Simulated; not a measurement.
Ge₁₆N: molecular dynamics (part 3 of 3)

Continued. System: Ge₁₆N (defect cell, 17 atoms in the cell). Method: DFT PBE-D3(BJ), scalar-relativistic, plane waves, PAW, PAW set soft_1, no spin polarisation; cutoff 150 eV, 2×2×2 k-mesh, Fermi–Dirac smearing of 0.15 eV. One setting was made poor on purpose. It belongs to a series of runs on one base structure; here: dynamics from the last frame of the run before.

Geometry of the input (Å; fractional positions):
```
0.0000  5.6600  5.6600
5.6600  0.0000  5.6600
5.6600  5.6600  0.0000
Ge -0.0015  0.0315  0.0044
Ge 0.1798  0.1385  0.0826
Ge -0.0229  -0.0296  0.4152
Ge 0.0518  0.0214  0.6774
Ge 0.0284  0.5342  -0.0646
Ge 0.1529  0.6425  0.0795
Ge 0.0508  0.5138  0.4520
Ge 0.2067  0.6367  0.5624
Ge 0.5416  -0.0165  0.0321
Ge 0.6843  0.1472  0.0865
Ge 0.4818  0.0124  0.5016
Ge 0.6437  0.0798  0.6374
Ge 0.5005  0.5195  -0.0190
Ge 0.6695  0.6065  0.1244
Ge 0.5717  0.4409  0.5345
Ge 0.6639  0.6548  0.5936
N  0.2259  0.2025  0.5102
```

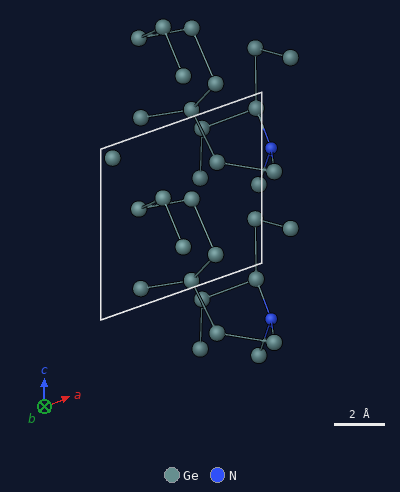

*The geometry at step 154 of the log (ball-and-stick view of the cell of the calculation, along the b axis).*

**Trajectory as extended XYZ, continued**
```
17
Lattice="0.0000 5.6600 5.6600 5.6600 0.0000 5.6600 5.6600 5.6600 0.0000" Properties=species:S:1:pos:R:3:forces:R:3 step=100 time_fs=150.0 energy=-68765.78295 temperature=1435.5
Ge    0.3596   -0.6580    0.2543   -0.2376   1.0952   0.9391
Ge    1.3264    1.7750    2.2687    0.3585  -0.4594   0.6281
Ge    1.5333    1.8386   -0.1824   -0.1674   0.1747  -0.6486
Ge    3.2322    3.9718    0.0589   -0.3110  -1.0007  -0.8229
Ge    3.0779   -0.2580    3.8357   -0.9041   0.4533  -0.2563
Ge    4.1080    1.7645    4.9639    3.2242  -2.1645  -1.7224
Ge    5.5236    2.6260    2.8178   -1.1392   0.3199   0.0846
Ge    6.3203    4.3207    4.2097   -0.4225   0.2689   0.4435
Ge   -0.2462    3.4507    2.8653    0.5728  -0.7588  -0.4043
Ge    1.8073    4.2613    3.8684    0.5274   0.1900  -0.8635
Ge    4.0062    5.4899    3.1890   -0.0117  -1.4019  -0.8628
Ge    4.2678    7.5368    4.1675   -0.1689   1.4976   0.5894
Ge    2.6027    3.1162    5.7261   -2.3581   1.5491   1.7446
Ge    3.9266    4.6331    7.2960   -0.2011   1.0066  -1.0718
Ge    5.5011    6.2006    5.8428   -0.1919  -0.5275   1.0773
Ge    7.2034    7.1151    7.4645    0.5745  -0.5619   0.0578
N     3.9029    4.1662    1.6929    0.8562   0.3195   1.0880
17
Lattice="0.0000 5.6600 5.6600 5.6600 0.0000 5.6600 5.6600 5.6600 0.0000" Properties=species:S:1:pos:R:3:forces:R:3 step=108 time_fs=162.0 energy=-68766.02256 temperature=1551.3
Ge    0.3517   -0.7092    0.3002    0.1382   0.5428   0.9221
Ge    1.3473    1.8208    2.2624    0.3338  -0.4108   1.0960
Ge    1.4966    1.7893   -0.2136   -0.3746  -0.1117  -0.5236
Ge    3.2148    3.8466    0.0907   -0.9349  -0.2657  -0.3062
Ge    3.1172   -0.2425    3.8396   -1.4690   0.6209  -0.3609
Ge    4.1998    1.7826    4.9866    1.1684  -0.3342  -0.9441
Ge    5.5169    2.6173    2.7267   -1.4731   0.7370   0.6121
Ge    6.2271    4.3471    4.2006    0.7413  -0.0895   0.1111
Ge   -0.2593    3.4604    2.8586    0.5582  -0.6112  -0.6740
Ge    1.8309    4.2745    3.8273    0.5088   0.0067  -0.7463
Ge    4.0724    5.4625    3.1892   -0.7340  -0.2290  -0.6327
Ge    4.2345    7.6261    4.1878    0.2533   0.0738   0.1575
Ge    2.4829    3.1006    5.7857    0.1488   0.4165  -0.1078
Ge    3.8655    4.6128    7.3125    0.5022   1.5099  -1.3364
Ge    5.5726    6.2049    5.8197   -1.0216  -0.9400   1.3805
Ge    7.2746    7.1567    7.4838    0.7268  -0.7652   0.3333
N     3.9271    4.3409    1.6324    0.9274  -0.1503   1.0195
17
Lattice="0.0000 5.6600 5.6600 5.6600 0.0000 5.6600 5.6600 5.6600 0.0000" Properties=species:S:1:pos:R:3:forces:R:3 step=115 time_fs=172.5 energy=-68766.02451 temperature=1552.8
Ge    0.3463   -0.7441    0.3543    0.1858   0.7403   0.4140
Ge    1.3709    1.8548    2.2734    0.3528  -0.1073   1.1145
Ge    1.4580    1.7444   -0.2495   -1.1206  -0.5084  -0.6204
Ge    3.1858    3.7323    0.1135   -1.0089   0.3921   1.2481
Ge    3.1296   -0.2195    3.8376   -1.2958   0.7311  -0.3505
Ge    4.3032    1.7898    4.9901    1.4872  -0.1575  -0.8914
Ge    5.4891    2.6200    2.6558   -1.0571   0.2460   0.8017
Ge    6.1556    4.3696    4.1949    1.2798  -0.0310   0.1713
Ge   -0.2622    3.4596    2.8422    0.3180  -0.2513  -0.9915
Ge    1.8592    4.2864    3.7797    0.1598  -0.0359  -0.5501
Ge    4.1201    5.4336    3.1799   -0.9348   0.4404  -0.0970
Ge    4.2088    7.7075    4.2092    0.5703  -0.3391   0.4534
Ge    2.3756    3.0954    5.8399    0.3711  -0.0664   0.1320
Ge    3.8193    4.6177    7.3067    1.0996   1.3938  -1.1129
Ge    5.6204    6.1950    5.8203   -1.0712  -0.6195   1.0176
Ge    7.3477    7.1816    7.5055    0.4254  -0.5409   0.3255
N     4.0210    4.4780    1.6548    0.2386  -1.2861  -1.0643
17
Lattice="0.0000 5.6600 5.6600 5.6600 0.0000 5.6600 5.6600 5.6600 0.0000" Properties=species:S:1:pos:R:3:forces:R:3 step=123 time_fs=184.5 energy=-68766.32866 temperature=1699.3
Ge    0.3426   -0.7699    0.4233   -0.3422   1.2674   0.0776
Ge    1.4041    1.8915    2.3050    0.2929   0.0131   0.6418
Ge    1.3957    1.6836   -0.3011   -0.5776  -0.9301  -0.4239
Ge    3.1354    3.6092    0.1585   -0.6026   1.0886   0.6063
Ge    3.1214   -0.1816    3.8307   -0.7130   0.0507   0.4217
Ge    4.4443    1.7955    4.9790   -0.3252   0.0447  -0.3485
Ge    5.4391    2.6268    2.5885   -0.4260  -0.4534   0.5945
Ge    6.0961    4.3955    4.1913    1.2783   0.3820   0.2331
Ge   -0.2605    3.4542    2.8064   -0.1948   0.0537  -0.8561
Ge    1.8943    4.2994    3.7149   -0.0440   0.0043  -0.6425
Ge    4.1588    5.4083    3.1676   -0.6259   0.7659   0.0693
Ge    4.1890    7.7947    4.2422    0.4422  -0.5597   0.7645
Ge    2.2603    3.0876    5.9042    0.8484  -0.6516   0.2000
Ge    3.7863    4.6481    7.2801    1.4577   1.1306  -0.9418
Ge    5.6563    6.1733    5.8390   -0.8368  -0.0447   0.5940
Ge    7.4383    7.1993    7.5365   -0.0006  -0.9907   0.5326
N     4.1558    4.5230    1.5894    0.3691  -1.1708  -1.5225
17
Lattice="0.0000 5.6600 5.6600 5.6600 0.0000 5.6600 5.6600 5.6600 0.0000" Properties=species:S:1:pos:R:3:forces:R:3 step=131 time_fs=196.5 energy=-68766.50832 temperature=1786.1
Ge    0.3322   -0.7728    0.4949   -0.5679   1.1677   0.0788
Ge    1.4428    1.9276    2.3482    0.2418  -0.3725  -0.2270
Ge    1.3211    1.6056   -0.3609   -0.4764  -0.8966  -0.2213
Ge    3.0738    3.5064    0.2157   -0.0336   1.5161   0.1153
Ge    3.0995   -0.1417    3.8308   -0.2319  -0.1222   0.6813
Ge    4.5814    1.8012    4.9613   -1.3120  -0.1028   0.3348
Ge    5.3796    2.6255    2.5329   -0.5947  -0.8116   0.5183
Ge    6.0614    4.4283    4.1927    1.4943   0.6264   0.5513
Ge   -0.2627    3.4494    2.7550   -0.8172   0.1141  -0.2781
Ge    1.9291    4.3125    3.6386    0.0526   0.0216  -0.2677
Ge    4.1852    5.3977    3.1551   -0.4364   1.0031  -0.5694
Ge    4.1778    7.8705    4.2884    0.4122  -1.1530   0.2202
Ge    2.1602    3.0701    5.9703    1.0470   0.1382  -0.9362
Ge    3.7804    4.6998    7.2352    1.3399   0.6466  -0.8492
Ge    5.6762    6.1503    5.8691   -0.5950   0.3378   0.2434
Ge    7.5300    7.1971    7.5780    0.1561  -1.9371   0.8701
N     4.3296    4.4594    1.3849    0.3213  -0.1757  -0.2647
17
Lattice="0.0000 5.6600 5.6600 5.6600 0.0000 5.6600 5.6600 5.6600 0.0000" Properties=species:S:1:pos:R:3:forces:R:3 step=138 time_fs=207.0 energy=-68766.18467 temperature=1629.7
Ge    0.3179   -0.7564    0.5569    2.3501   1.4913  -1.4010
Ge    1.4809    1.9538    2.3836    0.4776  -0.5905  -0.5932
Ge    1.2498    1.5238   -0.4172    0.5209  -0.4521  -0.4550
Ge    3.0182    3.4393    0.2685   -0.1778   1.1244   0.3363
Ge    3.0760   -0.1081    3.8409   -0.0881   0.2290   0.3601
Ge    4.6810    1.8049    4.9502   -1.8228  -0.1770   0.4707
Ge    5.3185    2.6119    2.4924   -0.5908  -1.0196   0.5426
Ge    6.0545    4.4664    4.2021    1.7932   0.4970   0.5786
Ge   -0.2766    3.4467    2.7048   -1.0241  -0.0425  -0.0483
Ge    1.9602    4.3244    3.5683   -0.0205   0.1233   0.9062
Ge    4.2012    5.4045    3.1375   -0.4058   1.5693   0.1529
Ge    4.1746    7.9194    4.3326    0.4918  -1.5001  -0.3341
Ge    2.0890    3.0561    6.0147    0.9434   0.9308  -1.6047
Ge    3.7956    4.7550    7.1832    0.6078  -0.1766  -0.3323
Ge    5.6841    6.1353    5.8993   -0.3326   0.6430  -0.2859
Ge    7.6123    7.1667    7.6271    0.1459  -1.6914   0.6670
N     4.4890    4.3751    1.1798   -2.8683  -0.9582   1.0401
17
Lattice="0.0000 5.6600 5.6600 5.6600 0.0000 5.6600 5.6600 5.6600 0.0000" Properties=species:S:1:pos:R:3:forces:R:3 step=146 time_fs=219.0 energy=-68765.96716 temperature=1524.2
Ge    0.3370   -0.7130    0.6069    0.7062   0.2579  -0.4883
Ge    1.5331    1.9736    2.4143    0.6654  -0.5944  -0.3893
Ge    1.1847    1.4219   -0.4899    4.1826  -0.3561  -0.7153
Ge    2.9495    3.3812    0.3348   -1.5537  -0.0105   0.2681
Ge    3.0473   -0.0657    3.8583   -0.1149   0.4715  -0.2235
Ge    4.7554    1.8077    4.9455   -4.9666   0.5452   0.3951
Ge    5.2402    2.5788    2.4560    0.4390  -0.7644   0.5902
Ge    6.0780    4.5180    4.2216    1.6241  -0.0350  -0.1454
Ge   -0.3102    3.4428    2.6463   -0.7779  -0.2182  -0.0874
Ge    1.9948    4.3401    3.5040   -0.3345   0.0877   1.5609
Ge    4.2123    5.4396    3.1186   -0.3645   1.6131  -0.1110
Ge    4.1798    7.9493    4.3783    0.5143  -1.3314  -0.1716
Ge    2.0254    3.0545    6.0386    1.2092   0.4067  -1.1087
Ge    3.8229    4.8148    7.1187   -0.3718  -0.7537   0.4727
Ge    5.6873    6.1299    5.9286   -0.1741   0.9536  -0.6439
Ge    7.7083    7.1043    7.6942   -0.1124  -0.3217   0.0575
N     4.4439    4.2000    1.0261   -0.5705   0.0497   0.7398
17
Lattice="0.0000 5.6600 5.6600 5.6600 0.0000 5.6600 5.6600 5.6600 0.0000" Properties=species:S:1:pos:R:3:forces:R:3 step=154 time_fs=231.0 energy=-68766.06547 temperature=1572.7
Ge    0.3750   -0.6619    0.6453   -0.5905  -0.5218   0.1779
Ge    1.5976    1.9814    2.4376    0.5733  -0.9768  -0.0874
Ge    1.1915    1.3129   -0.5756    3.3695  -0.3483  -0.5585
Ge    2.8491    3.3230    0.4042   -3.1553  -0.5575  -0.6392
Ge    3.0164   -0.0150    3.8716   -0.1766   0.2154  -0.6627
Ge    4.7424    1.8199    4.9489   -3.9158   0.7524   0.5577
Ge    5.1692    2.5315    2.4303    0.9031  -0.2270   0.2553
Ge    6.1324    4.5694    4.2394    1.2909  -0.3153  -0.3315
Ge   -0.3582    3.4353    2.5864   -0.3017   0.0080   0.0772
Ge    2.0229    4.3571    3.4679   -0.7270  -0.1259   1.2022
Ge    4.2165    5.5048    3.0972   -0.2009   1.0227  -0.6730
Ge    4.1948    7.9535    4.4208    0.5707  -1.1678   0.1635
Ge    1.9842    3.0615    6.0408    1.0697   0.2214  -0.7877
Ge    3.8440    4.8614    7.0622   -0.8724  -0.5737   0.6613
Ge    5.6867    6.1425    5.9464   -0.2981   1.1187  -0.4923
Ge    7.8031    7.0336    7.7633   -0.0307   0.0117  -0.0774
N     4.3324    4.0277    0.9640    2.4918   1.4638   1.2146
17
Lattice="0.0000 5.6600 5.6600 5.6600 0.0000 5.6600 5.6600 5.6600 0.0000" Properties=species:S:1:pos:R:3:forces:R:3 step=162 time_fs=243.0 energy=-68766.76113 temperature=1908.5
Ge    0.4030   -0.6197    0.6861   -0.6610  -0.3715   0.1992
Ge    1.6729    1.9703    2.4593    0.3845  -1.3289   0.1226
Ge    1.2589    1.1983   -0.6719    0.6882   0.0994  -0.4235
Ge    2.6986    3.2596    0.4635   -0.3147   1.2471  -0.6104
Ge    2.9830    0.0392    3.8733    0.3194  -0.4329  -0.4776
Ge    4.6587    1.8453    4.9622   -0.7917   0.3747   0.3362
Ge    5.1134    2.4795    2.4085    0.1882   0.1062  -0.6369
Ge    6.2114    4.6149    4.2522    0.8637  -0.4728   0.2746
Ge   -0.4124    3.4282    2.5282    0.0523   0.3568   0.3230
Ge    2.0374    4.3722    3.4548   -0.9616  -0.0520   0.8732
Ge    4.2179    5.5883    3.0639    0.4741  -0.1408  -0.7077
Ge    4.2207    7.9359    4.4664    0.6259  -0.7445   0.4214
Ge    1.9631    3.0739    6.0273    0.7345   0.6568  -0.8015
Ge    3.8488    4.8973    7.0175   -1.0742  -0.2763   0.3954
Ge    5.6806    6.1759    5.9550   -0.2581   0.9306  -0.1572
Ge    7.8956    6.9624    7.8317   -0.6751  -0.2383   0.3215
N     4.4140    3.9738    1.0081    0.4056   0.2864   0.5477
17
Lattice="0.0000 5.6600 5.6600 5.6600 0.0000 5.6600 5.6600 5.6600 0.0000" Properties=species:S:1:pos:R:3:forces:R:3 step=169 time_fs=253.5 energy=-68767.08080 temperature=2063.3
Ge    0.4176   -0.5884    0.7251   -0.4254   0.0203   0.3081
Ge    1.7445    1.9414    2.4792   -0.1368  -0.4763  -0.4023
Ge    1.3343    1.0982   -0.7638    1.0506  -0.2215  -0.9345
Ge    2.5565    3.2199    0.5060   -0.2013   0.9613  -0.4914
Ge    2.9587    0.0805    3.8671    0.9433  -0.7126  -0.3383
Ge    4.5673    1.8745    4.9795   -0.6584   0.5323   0.2074
Ge    5.0685    2.4353    2.3807   -0.1035   0.2429  -0.8227
Ge    6.2941    4.6471    4.2669    0.2738  -0.8983   0.5205
Ge   -0.4588    3.4268    2.4818    0.5572   0.2098   0.2770
Ge    2.0353    4.3847    3.4579   -0.9822   0.1397   1.0589
Ge    4.2253    5.6608    3.0235    0.5587  -0.5581  -0.8575
Ge    4.2529    7.9088    4.5123    0.3914  -0.0130   0.2908
Ge    1.9568    3.0938    6.0036    0.7568   0.4005  -0.2747
Ge    3.8363    4.9239    6.9851   -1.2101  -0.1581   0.3387
Ge    5.6715    6.2197    5.9599    0.0253   0.5305   0.1237
Ge    7.9674    6.8968    7.8962   -0.6876  -0.0520   0.4847
N     4.5359    3.9598    1.0973   -0.1520   0.0524   0.5116
17
Lattice="0.0000 5.6600 5.6600 5.6600 0.0000 5.6600 5.6600 5.6600 0.0000" Properties=species:S:1:pos:R:3:forces:R:3 step=177 time_fs=265.5 energy=-68766.98366 temperature=2015.8
Ge    0.4263   -0.5521    0.7759   -0.5168   0.2767   0.7987
Ge    1.8229    1.9005    2.4947   -0.9088   0.3770  -0.7564
Ge    1.4341    0.9836   -0.8830   -0.6068   1.2778   0.0159
Ge    2.3911    3.1904    0.5453    0.0449   0.0389  -0.5621
Ge    2.9471    0.1158    3.8532    0.9986  -0.4917  -0.6311
Ge    4.4550    1.9161    5.0033    0.7375   0.2498   0.3088
Ge    5.0167    2.3890    2.3360    0.2633   0.2227  -0.0696
Ge    6.3930    4.6675    4.2924   -0.3059  -1.3206   0.4236
Ge   -0.5014    3.4281    2.4335    1.1456  -0.3237   0.1046
Ge    2.0164    4.3989    3.4795   -0.3909  -1.0527   0.6958
Ge    4.2458    5.7326    2.9636    1.7199  -1.3864  -0.0285
Ge    4.2956    7.8787    4.5706   -0.2784   0.9423   0.4858
Ge    1.9643    3.1222    5.9720    1.3562  -0.5427   0.1383
Ge    3.8001    4.9515    6.9548   -1.4204  -0.0538   0.6413
Ge    5.6619    6.2790    5.9674    0.3963   0.1518   0.1030
Ge    8.0358    6.8244    7.9739   -1.4246   1.6893  -1.6356
N     4.6575    3.9487    1.2417   -0.8096  -0.0546  -0.0323
17
Lattice="0.0000 5.6600 5.6600 5.6600 0.0000 5.6600 5.6600 5.6600 0.0000" Properties=species:S:1:pos:R:3:forces:R:3 step=185 time_fs=277.5 energy=-68766.38074 temperature=1725.2
Ge    0.4246   -0.5113    0.8421   -0.7484   0.1253   1.1837
Ge    1.8852    1.8649    2.4966   -0.9222   0.1976  -0.5207
Ge    1.5280    0.8906   -1.0037   -0.0772   1.6828   0.3774
Ge    2.2262    3.1628    0.5737    0.5437  -0.2153  -0.7293
Ge    2.9539    0.1417    3.8270    0.5847  -0.2374  -1.0171
Ge    4.3521    1.9640    5.0334    0.4612   0.4807   0.5095
Ge    4.9690    2.3466    2.2896    0.2031   0.0038   0.5807
Ge    6.4871    4.6635    4.3263   -0.3329  -1.1976   0.4015
Ge   -0.5232    3.4234    2.3877    0.9773  -0.8066   0.2065
Ge    1.9899    4.3949    3.5142    0.1686  -1.3114   0.1239
Ge    4.2987    5.7786    2.9032    2.4448  -1.7348   0.9337
Ge    4.3340    7.8652    4.6378   -0.3876   1.0797   0.4800
Ge    1.9970    3.1413    5.9417    1.4704  -0.8540  -0.1189
Ge    3.7370    4.9785    6.9366   -1.4845   0.2484   0.8037
Ge    5.6594    6.3416    5.9762    0.4720  -0.0302  -0.2579
Ge    8.0763    6.7824    8.0236   -2.4628   2.4930  -2.2093
N     4.7066    3.9352    1.3823   -0.9102   0.0760  -0.7474
17
Lattice="0.0000 5.6600 5.6600 5.6600 0.0000 5.6600 5.6600 5.6600 0.0000" Properties=species:S:1:pos:R:3:forces:R:3 step=192 time_fs=288.0 energy=-68766.29085 temperature=1680.8
Ge    0.4131   -0.4738    0.9164    0.1537  -0.2464   0.0178
Ge    1.9255    1.8373    2.4902   -0.6476   0.1351  -0.1068
Ge    1.6067    0.8349   -1.1028   -0.4077   1.2045   0.8653
Ge    2.0905    3.1355    0.5874    0.9516  -0.2405  -0.7054
Ge    2.9693    0.1602    3.7890    0.2536  -0.2491  -0.8085
Ge    4.2720    2.0122    5.0671    1.5299  -0.0560   0.4149
Ge    4.9303    2.3099    2.2575   -0.0540  -0.0681   0.9140
Ge    6.5640    4.6415    4.3618   -0.5233  -0.7596   0.0685
Ge   -0.5274    3.4070    2.3511    0.4027  -1.0740   0.6402
Ge    1.9685    4.3717    3.5468    0.2150  -0.7107  -0.4667
Ge    4.3801    5.7935    2.8643    0.7435  -0.6102   1.5350
Ge    4.3618    7.8699    4.7032   -0.2732   0.8235  -0.3477
Ge    2.0471    3.1456    5.9143    0.3448  -0.4993   0.2066
Ge    3.6591    5.0060    6.9326   -0.9778   0.7446   0.4373
Ge    5.6644    6.3958    5.9805    0.3652  -0.3368  -0.2748
Ge    8.0760    6.7828    8.0338   -1.5004   1.7742  -1.4256
N     4.6769    3.9285    1.4490   -0.5761   0.1688  -0.9642
17
Lattice="0.0000 5.6600 5.6600 5.6600 0.0000 5.6600 5.6600 5.6600 0.0000" Properties=species:S:1:pos:R:3:forces:R:3 step=200 time_fs=300.0 energy=-68765.74429 temperature=1417.3
Ge    0.4022   -0.4357    1.0008    0.4361  -0.6600  -1.0854
Ge    1.9599    1.8093    2.4810   -0.4858   0.6478   0.1621
Ge    1.6890    0.7927   -1.1977   -0.8517   0.7679   2.5088
Ge    1.9516    3.1001    0.5914    0.7852  -0.1714  -0.2653
Ge    2.9918    0.1765    3.7331    0.2136  -0.4227   0.3830
Ge    4.2059    2.0665    5.1131    1.3587  -0.3655   0.3253
Ge    4.8855    2.2676    2.2371   -0.0543   0.3705   1.0925
Ge    6.6418    4.6031    4.4030   -0.9002  -0.3144  -0.4061
Ge   -0.5242    3.3693    2.3207    0.2974  -1.1125   0.8546
Ge    1.9473    4.3314    3.5752   -0.0709  -0.6765  -1.0348
Ge    4.4868    5.8003    2.8462   -0.0961   0.4023   1.3972
Ge    4.3884    7.8908    4.7708   -0.3033   1.0666  -1.3593
Ge    2.1102    3.1413    5.8871   -0.5386  -0.4107   0.6656
Ge    3.5540    5.0509    6.9343    0.0946   1.0997  -0.5205
Ge    5.6768    6.4502    5.9813    0.3658  -1.3022   0.1174
Ge    8.0506    6.8149    8.0177   -0.0975   1.2375  -1.9940
N     4.5914    3.9325    1.4384   -0.1530  -0.1565  -0.8412
```

**Summary**

```json
{"quantity": "outcome", "value": "finished"}
{"quantity": "mean temperature over the second half", "value": "1701 K"}
{"quantity": "trajectory", "value": "200 steps, 300 fs"}
{"quantity": "ensemble", "value": "nve"}
{"quantity": "temperature in the input", "value": "2100.0 K"}
{"quantity": "time step", "value": "1.5 fs"}
{"quantity": "electrons treated", "value": "229"}
{"quantity": "potential energy (free energy of the electrons) (last step)", "value": "−68765.7443 eV"}
{"quantity": "Fermi energy (last step)", "value": "8.123 eV"}
{"quantity": "largest force (length of the vector) (last step)", "value": "2.759 eV/Å"}
{"quantity": "hardware", "value": "2 threads of Arm Neoverse V1, 24 GiB of memory available, shared host"}
{"quantity": "wall time", "value": "8.7 min (CPU time 17 min)"}
{"quantity": "peak memory", "value": "0.59 GiB"}
```

**Notes**

Notes on the run: the cutoff is below the recommended one. A deliberately poor setting: low cutoff. The input asks for low accuracy. The cell holds an odd number of electrons but the run has no spin polarisation. So short a trajectory is not equilibrated.
